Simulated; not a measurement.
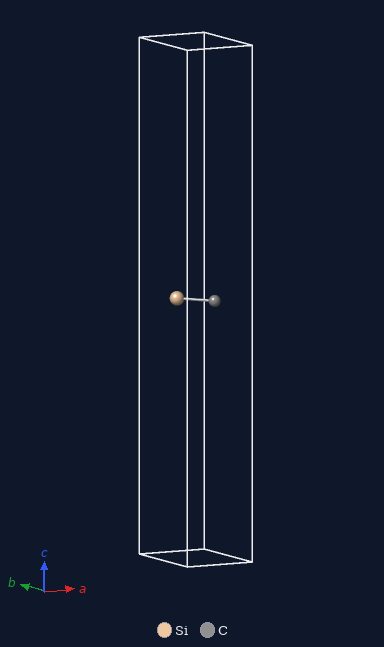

Structure drawing (ball-and-stick), viewed from the side at a slight tilt. The edges of the simulation cell are marked.

SiC, a = 3.09 Å, b = 3.09 Å, c = 24.60 Å, α = 90.00°, β = 90.00°, γ = 120.00°.

Level of theory and settings: DFT, PBEsol, plane waves, PAW, plane-wave cutoff 420 eV, a 12×12×1 k-point grid, Fermi-Dirac smearing of 0.02 eV, no spin polarisation.

Classify it as metallic or gapped, with the value.

A semiconductor at this level, with a gap of 2.53 eV, indirect; the smallest direct gap is 2.57 eV.

Starting structure: a structure type filled with these elements by a generator (whether the compound takes this form wasn't checked). A relaxation with DFT, PBEsol, plane waves, PAW gave the geometry drawn.

Time and hardware: the PBEsol relaxation behind this (2 atoms in its input) took 10 s of wall time on one NVIDIA H100 GPU, with 2 threads of AMD EPYC 7R13 (Zen 3). The host was shared, and the program was a development build.
